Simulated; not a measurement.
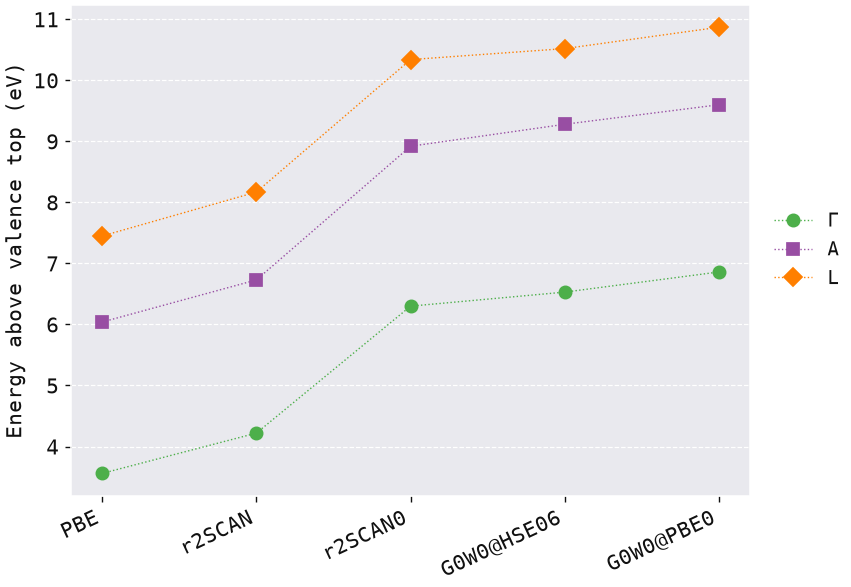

Lowest conduction level at each named k point, counted from the valence-band top at Γ, by several methods on one cell of wurtzite MgO, space group P6_3mc, 4 atoms in the cell, relaxed with r2SCAN; a = 3.288 Å, c = 5.034 Å (hexagonal axes). All runs are without spin-orbit coupling and carry no moments. The cell is at 4 GPa in PBE.

### How do the methods rank at Γ?

From low to high: PBE 3.56, r2SCAN 4.22, r2SCAN0 6.30, G0W0@HSE06 6.53, G0W0@PBE0 6.86 eV.

### Do the methods agree on which of these conduction levels is lowest?

Yes: all put it at Γ.

```
    method  program  Γ (eV)  A (eV)  L (eV)
       PBE  unnamed    3.56    6.04    7.45
    r2SCAN  unnamed    4.22    6.73    8.17
   r2SCAN0  unnamed    6.30    8.92   10.34
G0W0@HSE06  unnamed    6.53    9.28   10.52
 G0W0@PBE0  unnamed    6.86    9.60   10.87
```

Settings. PBE: built-in PAW set, 12×12×6 k mesh, 420 eV cutoff, Fermi-Dirac smearing of 0.02 eV. r2SCAN: built-in PAW set, 12×12×6 k mesh, 500 eV cutoff, fixed occupations. r2SCAN0: built-in PAW set, 6×6×4 k mesh, 500 eV cutoff, fixed occupations. G0W0@HSE06: HSE06, built-in PAW set, 6×6×4 k mesh, 420 eV cutoff, fixed occupations, G0W0 with empty bands 177, screening cutoff 140 eV and frequency treatment contour deformation. G0W0@PBE0: PBE0, built-in PAW set, 6×6×4 k mesh, 420 eV cutoff, fixed occupations, G0W0 with empty bands 258, screening cutoff 180 eV and frequency treatment contour deformation.

These are five of the 13 methods that were run on this cell. The usual form of MgO is rocksalt. r2SCAN, r2SCAN0, G0W0@HSE06 and G0W0@PBE0: the PAW data sets were made with another functional. LDA, GGA and most meta-GGA functionals understate gaps. The GW runs differ in bands or cutoffs. The GW values are at finite bands, cutoffs and mesh, short of the basis limit.

Time and hardware: 5 timed runs behind this (inputs of 4 atoms) took 2.2 s to 4.7 min of wall time each (median 28 s), on 2 to 4 threads of various AMD EPYC and Arm Neoverse processors, plus one NVIDIA H100 GPU for one of the runs. For example: PBE single point, 2.2 s on 4 threads; r2SCAN single point, 5.6 s on 4 threads; r2SCAN0 single point, 94 s on 2 threads. Launch command of the longest: `dft run input.yaml --threads 2 --pin off --max-ram 3686MiB --backend cpu --events-out ev --progress --plain --runs-dir out`. Each time covers all that its run computed. The hosts were shared with other jobs. The program was a development build.
